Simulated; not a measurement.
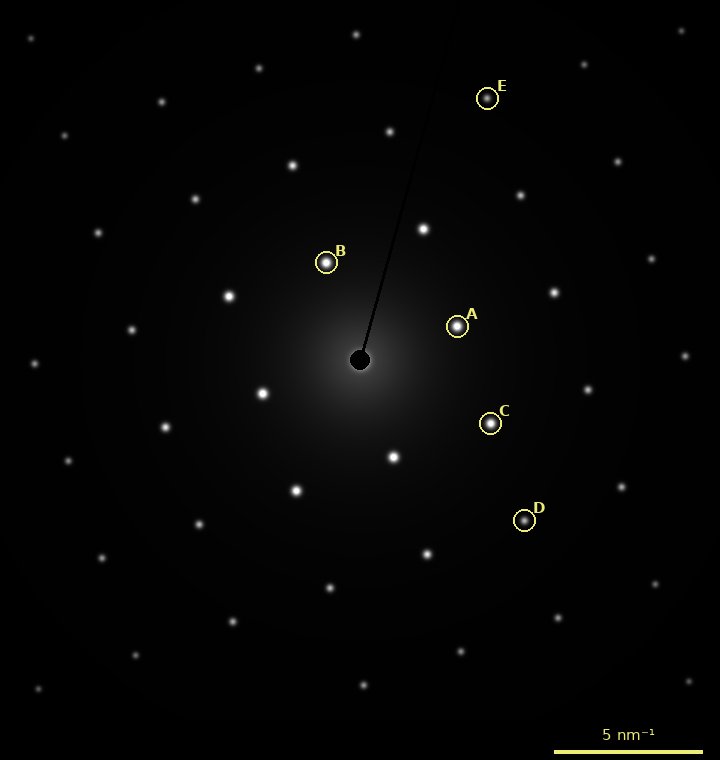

Kinematic zone-axis pattern, calculated for 300 keV electrons with B = 1 Å². The zone axis points towards the electron source and the pattern is seen from the source side.

ThNCl, space group P4/nmm (No. 129), a = 4.045 Å, c = 6.889 Å. Structure: the end point of a relaxation in a fixed cell with DFT PBEsol, scalar-relativistic, plane waves, PAW; the starting structure was generated, so it need not be a known form of this composition.

Spot A is indexed -1 -1 0 and spot B 1 -1 0.

> What are the indices of the remaining marked spots?

C = A − B = -2 0 0 (d = 2.022 Å). D = A − 2B = -3 1 0 (d = 1.279 Å). E = 2A + 2B = 0 -4 0 (d = 1.011 Å).

> Find the zone axis.

The cross product of A and B is parallel to [001]; every spot obeys hu + kv + lw = 0.

> What are the spacings of A and B and the angle between them?

d(A) = 2.860 Å, d(B) = 2.860 Å, and the angle is 90.0°.

Time and hardware: the PBEsol relaxation behind this (6 atoms in its input) took 7.7 s (wall time) on 4 threads (processor not recorded). The program was a development build.
